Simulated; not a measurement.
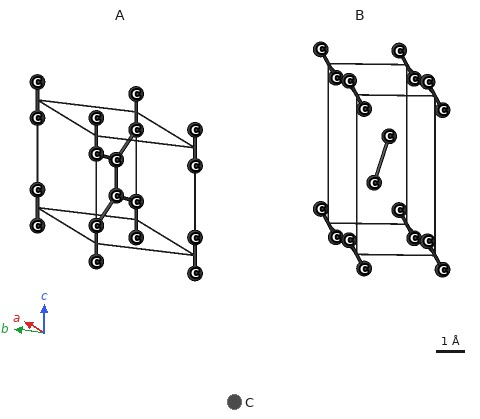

Two geometries of crystalline C (built on the iodine_64 type) (coarse preliminary run), drawn at one scale. One is the start of a relaxation, the other its converged end. Style: ball-and-stick. Shown: the cell of the calculation, from a free direction.

All numbers below come from DFT PBEsol, scalar-relativistic, plane waves, PAW. (plane-wave cutoff 420 eV; k-point mesh 6 × 6 × 4; occupations gaussian; smearing width 0.1 eV; no spin polarisation; cell and atoms relaxed; force threshold 0.04 eV/Å; at most 70 steps)

Which geometry has the lower energy?

Answer. Structure A is the relaxed one. Case: iodine type (Cmce, No. 64). Over 19 accepted moves (23 points after the start) the energy falls by 4457 meV per atom. Largest force component: 2 eV/Å at the start, 0.0015 eV/Å at the end. Pressure: −40.05 GPa at the start and 0.03 GPa at the end. The SCF was repeated 4 times at an unchanged geometry on a basis and grid sized afresh for the cell, which shifted the energy by 32.9 meV per atom at most. The largest moves relative to the cell, 0.43 Å, are those of C atoms. Cell: a = b 2.807 → 3.668 Å (+30.7 %), c 6.314 → 4.261 Å (−32.5 %), γ 66.9° → 39.2°. Volume −20.9 %. Near-neighbour distances that change, for instance: C–C 2.284 → 1.419 Å, C–C 1.745 → 1.422 Å. New near contacts form: C–C (2.28 → 1.42 Å). The space group (tolerance 0.01 Å) goes from Cmce (No. 64) to Fmmm (No. 69).

Run time: the PBEsol cell relaxation behind this (4 atoms in its input) took 36 s of wall time on one thread (processor not recorded). The program was a development build.
